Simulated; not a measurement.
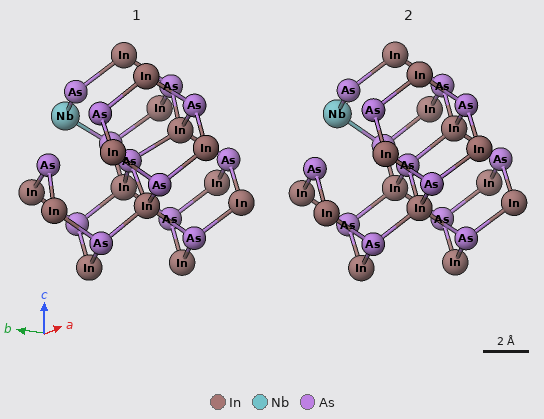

Two geometries of a defect cell of composition In$_{30}$NbAs$_{32}$ (cell charge +1), drawn at one scale. One is the start of a relaxation, the other its converged end. A ball-and-stick model of the atoms within 5.8 Å of the atom that moves most (axes of the cell of the calculation (origin shifted)), seen from a free direction.

Method: DFT, PBEsol, PAW, plane waves. Set-up: plane-wave cutoff 420 eV; k-point mesh 1 × 1 × 1; mesh shifted by (0.25, 0.25, 0.25); collinear spin; atoms relaxed in a fixed cell; force threshold 0.03 eV/Å; at most 80 steps.

**Which one is relaxed?**

Structure 1 is the relaxed one. After 4 geometry steps the energy has fallen by 1.142 eV per cell of the calculation. The largest force component goes from 1.5 to 0.02 eV/Å. An As atom moves most: 0.35 Å along [−1 1 1]. By element the largest moves are As 0.35 Å, In 0.16 Å, Nb 0.11 Å. The cell doesn't change. Some distances before and after: As–Nb 2.601 → 2.407 Å, As–In 2.567 → 2.726 Å, As–Nb 2.633 → 2.520 Å, As–In 2.571 → 2.642 Å. Among the angles between lasting bonds that change: As–In–As 108.2° → 117.8°, As–In–As 108.7° → 118.0°, In–As–In 110.9° → 101.7°. Cost: 12 s on 1 × NVIDIA GB200 with 8 threads of Arm Neoverse-V2, peak memory 2.4 GiB.

Limits of the set-up: the cell is charged, on a uniform background, and energies carry no finite-size correction.
